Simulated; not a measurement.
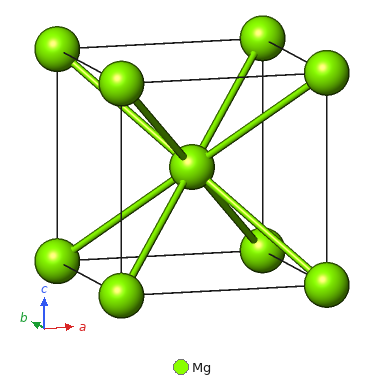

System: Mg, space group Im-3m (No. 229). The picture shows the conventional cell.

Structure:
```yaml
crystal:
  lattice:
    - [-1.80565, 1.80565, 1.80565]
    - [1.80565, -1.80565, 1.80565]
    - [1.80565, 1.80565, -1.80565]
  atoms:
    - { symbol: Mg, position: [0.00000, 0.00000, 0.00000] }
```

One of the inputs:
```
crystal:
  lattice:
    - [-1.7812491711, 1.7812491711, 1.7812491711]
    - [1.7812491711, -1.7812491711, 1.7812491711]
    - [1.7812491711, 1.7812491711, -1.7812491711]
  atoms:
    - { symbol: Mg, position: [0.0, 0.0, 0.0] }
hamiltonian:
  xc: revpbe
  pseudopotentials:
    kind: paw
    paw:
      Mg: "pseudopotentials/Mg.paw"
basis:
  ecutwfc: 420
  fft_grid_basis: typed
kpoints:
  mp_grid: { grid: [14, 14, 14], shift: [0, 0, 0] }
magnetization:
  spin_polarized: false
scf:
  occupations: { method: fermi_dirac, width: 0.1 }
  lower_state_search: "off"
output:
  stress: true
```

Command:
```bash
dft run input.yaml --threads 2 --pin off --max-ram 5120MiB --backend cpu --events-out ev --progress --plain --runs-dir out
```

Calculation: plane-wave DFT, scalar-relativistic PAW made under PBE with cores redone for the functional, no dispersion; the given relaxed cell is scaled uniformly, energy at zero smearing counts from the unscaled cell, pressure at the given Fermi-Dirac smearing is positive in compression. Level: revPBE, no spin polarisation.

| setting | value |
| --- | --- |
| wave cutoff | 420 eV |
| smearing width | 0.1 eV |
| k mesh | 14×14×14 |

V(given) is 23.55 Å³/atom.

What does the calculation give for the energy change per atom and pressure against V/V(given)? The V/V(given) takes the values 0.88, 0.92, 0.96, 1.00, 1.04, 1.08, 1.12.

A third-order Birch–Murnaghan fit gives V0 = 23.54 Å³/atom, B0 = 33.9 GPa and B′ = 4.0. The energy change per atom is 44.07 meV at V/V(given) 0.88 and 29.88 meV at 1.12; the lowest computed point is at V/V(given) 1.00 (0.00 meV). The pressure falls from 5.59 GPa at V/V(given) 0.88 to −3.02 GPa at 1.12, and changes sign near 1.00.

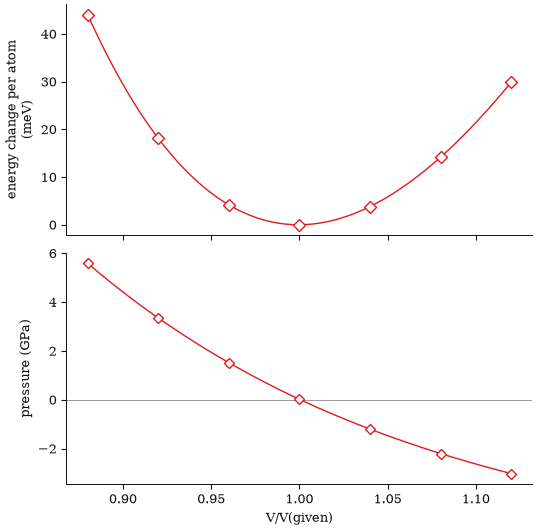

Timing: 7 timed runs behind this (revPBE equation of state) needed 0.78 to 1 s of wall time each (median 0.83 s), on 2 threads of Arm Neoverse V1. The hosts were shared, and the program was a development build.
